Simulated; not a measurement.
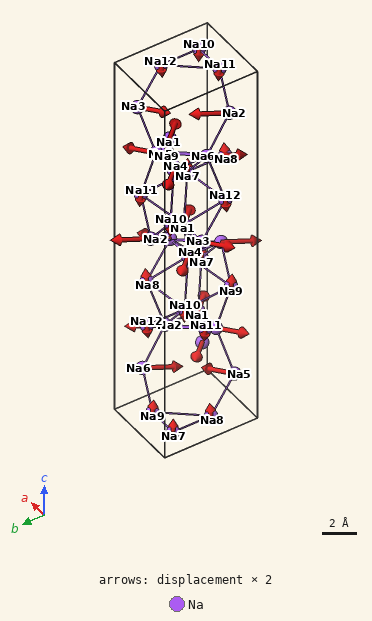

This is a relaxation of a crystal of Na (built on the alpha-boron_166 type) (coarse preliminary run). The starting structure is drawn; red arrows show the displacements (the part carried along by the change of the cell is left out), 2 times their true length.

The picture is a ball-and-stick view of the conventional cell (3 times the calculation's cell), seen from a free direction. Lengths and directions refer to the drawn axes.

Case: alpha-boron type (R-3m, No. 166).

Theory: DFT PBE, scalar-relativistic, plane waves, PAW.

The input:
```yaml
crystal:
  lattice:
    - [4.3063170215, 2.4862532916, 7.3440023585]
    - [-4.3063170215, 2.4862532916, 7.3440023585]
    - [0.0, -4.9725065831, 7.3440023585]
  atoms:
    - { symbol: Na, position: [0.01019, 0.65361, 0.01019] }
    - { symbol: Na, position: [0.01019, 0.01019, 0.65361] }
    - { symbol: Na, position: [0.65361, 0.01019, 0.01019] }
    - { symbol: Na, position: [0.98981, 0.34639, 0.98981] }
    - { symbol: Na, position: [0.34639, 0.98981, 0.98981] }
    - { symbol: Na, position: [0.98981, 0.98981, 0.34639] }
    - { symbol: Na, position: [0.22118, 0.6306, 0.22118] }
    - { symbol: Na, position: [0.22118, 0.22118, 0.6306] }
    - { symbol: Na, position: [0.6306, 0.22118, 0.22118] }
    - { symbol: Na, position: [0.77882, 0.3694, 0.77882] }
    - { symbol: Na, position: [0.3694, 0.77882, 0.77882] }
    - { symbol: Na, position: [0.77882, 0.77882, 0.3694] }
basis:
  ecutwfc: 420
kpoints:
  mp_grid: { grid: [3, 3, 3] }
hamiltonian:
  xc: pbe
scf:
  occupations: { method: gaussian, width: 0.1 }
  lower_state_search: "off"
output:
  forces: true
  stress: true
  eigenvalues: true
relax:
  adjacent_minimum: "off"
  f_tol: 0.04
  max_steps: 70
  cell: { stress_tol: 0.4 }
```

**What happened in the run?**

The largest moves relative to the cell, 1.31 Å, are those of Na1, Na2, Na3, Na4, Na5 and Na6. Na6 goes along [−1 −2 0]. Cell: a = b 8.613 → 8.858 Å (+2.8 %), c 22.032 → 23.818 Å (+8.1 %). Volume +14.3 %. Among the contacts that change: Na1–Na2 3.071 → 5.416 Å, Na1–Na2 (another image) 5.542 → 3.442 Å, Na7–Na11 3.126 → 3.664 Å, Na1–Na7 3.153 → 3.469 Å. Near contacts open: Na1–Na2 (3.07 → 5.42 Å), Na1–Na3 (3.07 → 5.42 Å), Na2–Na3 (3.07 → 5.42 Å), Na4–Na5 (3.07 → 5.42 Å). Bond angles that change, for instance: Na3–Na5–Na11 129.2° → 158.3°, Na3–Na5–Na7 124.0° → 103.6°, Na7–Na5–Na8 107.0° → 101.7°. The space group stays R-3m (No. 166). After 9 accepted moves (10 points after the start) the energy has fallen by 151 meV per atom. Largest force component: 0.55 eV/Å at the start, 0.04 eV/Å at the end. Pressure: 2.20 GPa at the start and 0.08 GPa at the end. The SCF was repeated once at an unchanged geometry on a basis and grid sized afresh for the cell, which shifted the energy by 0.2 meV per atom at most.

The PBE cell relaxation behind this (12 atoms in its input) took 98 s of wall time on one thread (processor not recorded). The program was a development build.
